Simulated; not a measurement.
# In₃GaAs₄: what the fields show

The calculation's input:

```
crystal:
  lattice:
    - [4.237610272, 0.0, 0.0]
    - [0.0, 8.4854325061, 0.0]
    - [0.0, 0.0, 5.9999625129]
  atoms:
    - { symbol: Ga, position: [0.0, 0.0, -0.0030529759] }
    - { symbol: As, position: [0.5, 0.0, 0.2215056851] }
    - { symbol: In, position: [0.5, 0.2408444642, 0.4997458212] }
    - { symbol: As, position: [0.0, 0.2376348961, 0.7602462011] }
    - { symbol: In, position: [0.0, 0.5, 0.0015934771] }
    - { symbol: As, position: [0.5, 0.5, 0.259969769] }
    - { symbol: In, position: [0.5, 0.7591555358, 0.4997458212] }
    - { symbol: As, position: [0.0, 0.7623651039, 0.7602462011] }
kpoints:
  mp_grid: { grid: [6, 4, 4] }
  band_path:
    path:
      - [0.0, 0.0, 0.0]
      - [0.5, 0.0, 0.0]
      - [0.5, 0.5, 0.0]
      - [0.0, 0.5, 0.0]
      - [0.0, 0.0, 0.5]
      - [0.5, 0.0, 0.5]
      - [0.5, 0.5, 0.5]
      - [0.0, 0.5, 0.5]
      - [0.0, 0.05, 0.0]
    npoints: 1
hamiltonian:
  xc: pbe
scf:
  occupations: { method: fermi_dirac, width: 0.02 }
  n_extra_bands: 12
magnetization:
  noncollinear: true
  spin_orbit: true
output:
  forces: true
  stress: true
  eigenvalues: true
  write_density: true
  write_potential: true
  elf: true
  volumetric_format: npy
```

Below, planes, directions and counts refer to the conventional cell (a = 4.24 Å, b = 8.49 Å, c = 6.00 Å, α = 90.00°, β = 90.00°, γ = 90.00°).

Space group Pmm2; started from the ordered alloy on zincblende lattice prototype, which need not be the ambient phase; computed pressure about 2 GPa in this cell.

Computed with DFT, PBE with spin-orbit coupling, plane waves, PAW.

The density is the valence pseudo-density of a PAW calculation; it isn't the true density close to the nuclei.

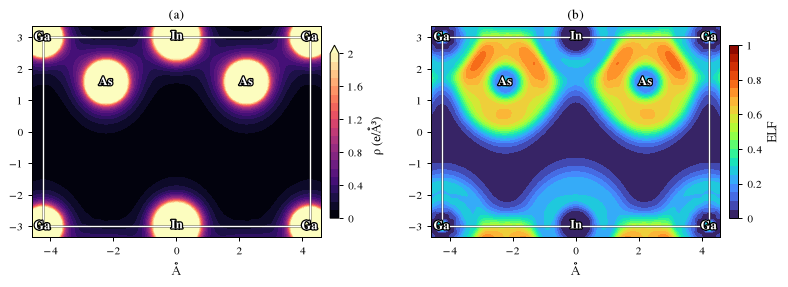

Figure 1. (a) valence pseudo-density; (b) ELF on the (100) plane of the conventional cell.

What do the fields say about this system?

Answer. Atoms in the plane: Ga, As and In.
Ga–As (2.47 Å): the density is about 0.48 e/Å³ at the midpoint; the ELF peaks at about 0.75 between the atoms, as expected for localised, covalent bonding.
Between the atoms the lowest density in this plane is 0.006 e/Å³.

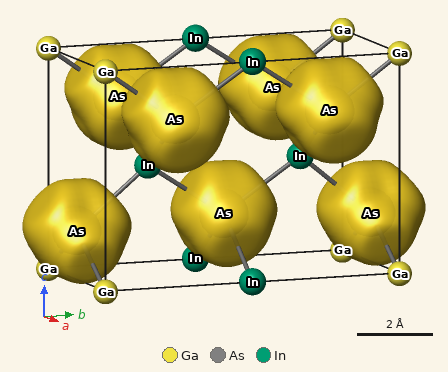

Figure 2. Isosurface of the electron localisation function at 0.55 (yellow), seen slightly off an axis. Core shells and regions of very low density are left out. Sticks mark near contacts.

Describe the localisation domains.

Answer. At this value the surface marks out four regions on As in which the atom's valence shell and bonds are merged, counted in one cell of 8 atoms. Any copies at cell faces, edges or corners count once. Profiles from the grid: In–As (2.63 Å): the ELF peaks at about 0.75 between the atoms.

Time and hardware: the run behind this (8 atoms in its input) took 28 s of wall time on one NVIDIA H100 GPU, with 2 threads of AMD EPYC 7R13 (Zen 3). The host was shared with other jobs. The program was a development build.
